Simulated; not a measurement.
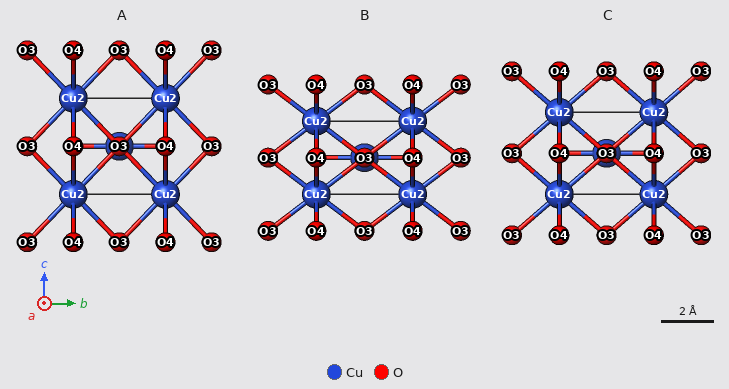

3 geometries from one relaxation of solid CuO (a generated structure, set up in P4/mmm) (coarse preliminary run), in shuffled order. The picture is a ball-and-stick view of the cell of the calculation, seen along the a axis.

All numbers below come from DFT PBE, scalar-relativistic, plane waves, PAW. (plane-wave cutoff 420 eV; k-point mesh 6 × 6 × 4; occupations gaussian; smearing width 0.1 eV; collinear spin; cell and atoms relaxed; force threshold 0.04 eV/Å; at most 70 steps)

### Put them in the order of the run, from the start to the converged end.

A, C, B. They are steps 0, 3, 9, at +1.058 eV per cell of the calculation, +0.212 eV per cell of the calculation relative to the last. Over 7 accepted moves (9 points after the start) the energy falls by 1.058 eV per cell of the calculation. All forces vanish by symmetry, so only the cell relaxes. The pressure goes from 0.56 to 0.02 GPa. At 2 points the geometry stayed and the basis and grid were re-selected for the new cell (energy shift of 1.1 meV per cell of the calculation at most each time). No atom moves by more than 0.005 Å relative to the cell. The volume changes by −16.8 %, with a = b 3.614 → 3.776 Å (+4.5 %), c 3.762 → 2.869 Å (−23.7 %). Among the contacts that change: Cu–O 2.608 → 2.371 Å, Cu–O 1.807 → 1.888 Å. The space group stays P4/mmm (No. 123). The program noted that the starting moments weren't kept. Cost: 80 s on 1 thread of Intel(R) Xeon(R) Platinum 8488C (Sapphire Rapids), on a shared host, peak memory 0.43 GiB.

Limits of the set-up: the k-point mesh may be coarse for a cell with partly filled bands.
